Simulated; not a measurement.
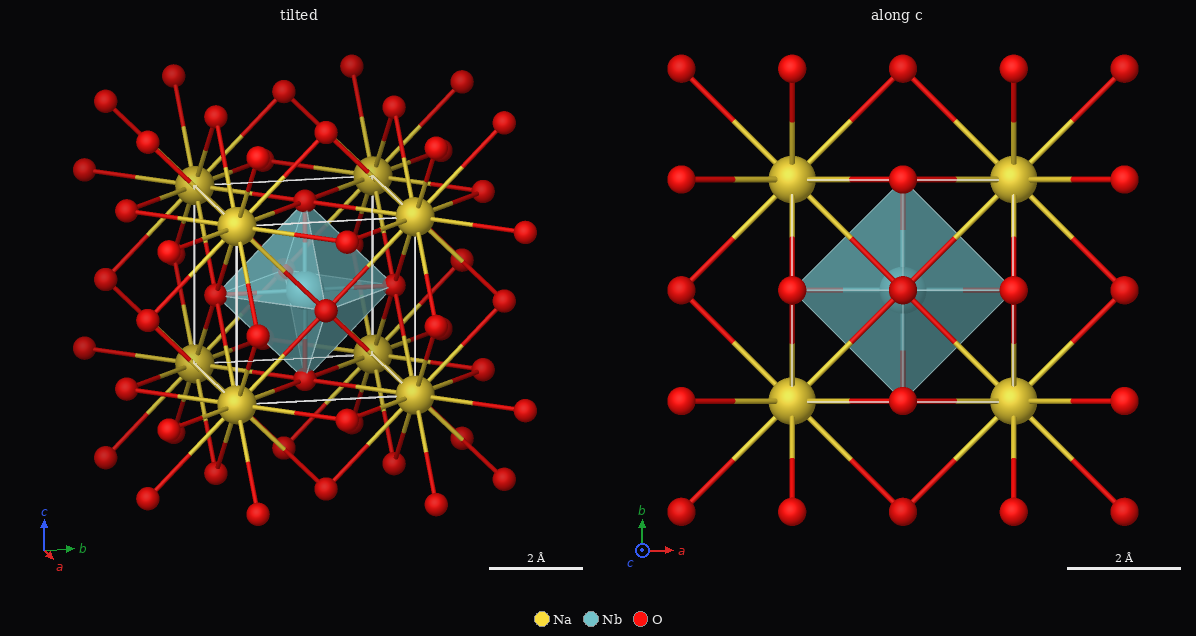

A polyhedral rendering, viewed slightly off an axis and along the c axis. The frame is the conventional unit cell; atoms at its boundary are shown with their periodic copies. A few atoms beyond the faces are included.

NaNbO3, cubic perovskite, space group Pm-3m (No. 221), a = 3.948 Å, b = 3.948 Å, c = 3.948 Å, α = 90.00°, β = 90.00°, γ = 90.00°. Its origin is a structure type filled with these elements by a generator (whether the compound takes this form wasn't checked). Earlier steps of the study may have refined or changed the cell and positions. It was run through an electronic-structure code as a DFT input.

This one geometry was computed with an electronic-structure code (DFT, plane waves, PAW) at six levels of theory: PBE, r2SCAN0, LDA, PBE with spin-orbit coupling, r2SCAN and HSE06. It was relaxed beforehand with r2SCAN.

Which level gives the highest pressure at this volume, and what does that say about its equilibrium volume?

Highest: PBE (4.0 GPa) and PBE with spin-orbit coupling (4.0 GPa), which points to the largest equilibrium volume. Lowest, with the smallest volume: r2SCAN0 (-4.7 GPa) and LDA (-5.0 GPa). Levels within 0.5 GPa of each other can't be told apart.

How does the band gap change with the level of theory?

LDA: a gap of 1.61 eV, indirect; PBE with spin-orbit coupling: a gap of 1.66 eV, indirect; PBE: a gap of 1.70 eV, indirect; r2SCAN: a gap of 2.09 eV, indirect; HSE06: a gap of 2.96 eV, indirect; r2SCAN0: a gap of 4.02 eV, indirect.

Collect the results in a table.

| level | cutoff (eV) | k-mesh of the run's cell | gap (eV) | pressure (GPa) |
| --- | --- | --- | --- | --- |
| PBE | 420 | 6×6×6 | 1.70 | 4.0 |
| r2SCAN0 | 500 | 4×4×4 | 4.02 | -4.7 |
| LDA | 420 | 6×6×6 | 1.61 | -5.0 |
| PBE with spin-orbit coupling | 420 | 6×6×6 | 1.66 | 4.0 |
| r2SCAN | 500 | 6×6×6 | 2.09 | 0.0 |
| HSE06 | 420 | 4×4×4 | 2.96 | -2.4 |

Gaps are taken on the k-mesh, the band path or extra points of each run.
